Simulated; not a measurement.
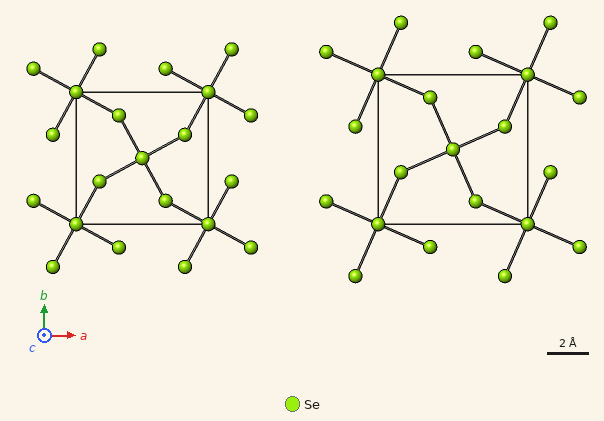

Two geometries of a crystal of Se (a generated structure, set up in P4/mbm) (coarse preliminary run), drawn at one scale. One is the start of a relaxation, the other its converged end. Style: ball-and-stick. Shown: the cell of the calculation, along the c axis.

Method: DFT PBE, scalar-relativistic, plane waves, PAW. (plane-wave cutoff 420 eV; k-point mesh 4 × 4 × 8; occupations gaussian; smearing width 0.1 eV; no spin polarisation; cell and atoms relaxed; force threshold 0.04 eV/Å; at most 70 steps)

Question: Which of the two is the end point?

Answer: The right one is the relaxed one. The largest moves relative to the cell, 0.25 Å, are those of Se atoms. Cell: a = b 6.528 → 7.387 Å (+13.2 %), c 2.394 → 2.692 Å (+12.5 %). Volume +44.0 %. Some distances before and after: Se–Se 2.405 → 2.803 Å, Se–Se 2.394 → 2.692 Å. Among the angles between lasting bonds that change: Se–Se–Se 147.4° → 137.4°. The space group stays P4/mbm (No. 127). Over 7 accepted moves (9 points after the start) the energy falls by 973 meV per atom. The largest force component goes from 0.81 to 0.0031 eV/Å. The pressure goes from 53.30 to 0.39 GPa. The line search rejected the trial step at point 6 of the run, counted from 0. The SCF was repeated once at an unchanged geometry on a basis and grid sized afresh for the cell, which shifted the energy by 3.9 meV per atom at most.

Cost: the PBE cell relaxation behind this (6 atoms in its input) took 2.1 min (wall time) on one thread of Arm Neoverse V1, with a peak memory of 0.48 GiB. Launch command: `dft run input.yaml --threads 1 --pin off --max-ram 2560MiB --backend cpu --events-out ev --progress --plain --runs-dir out`. The host was shared, so the time is rough. The program was a development build.
